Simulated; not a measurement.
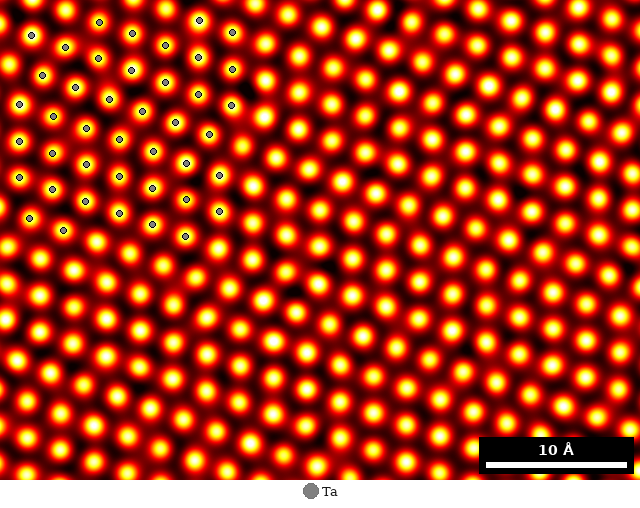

Z-contrast image of Ta (P6_3/mmc, No. 194) along [100]. Simulation: incoherent imaging, intensity Z^1.7 per atom, probe width 1.30 Å, thin sample. The speckle of an amorphous layer was added. Structure used: the geometry relaxed with DFT, r2SCAN, plane waves (500 eV) with PAW, scalar-relativistic; the starting structure was generated, so it need not be a known form of this composition.

Coloured dots in one corner mark the columns of the model.

Q: Interpret the image.

A: The columns repeat on a rectangular net of 2.54 × 9.97 Å (plane group p2mg). All columns are alike (Ta). The shortest distance between visible columns is 2.54 Å in projection. Along the beam the structure repeats every 2.93 Å (by the cell; the image doesn't show it).

Cost: the r2SCAN relaxation behind this (4 atoms in its input) took 2.1 min of wall time on one thread of Intel Xeon Platinum 8259CL (Skylake/Cascade Lake). The host was shared, so the time is rough. The program was a development build.
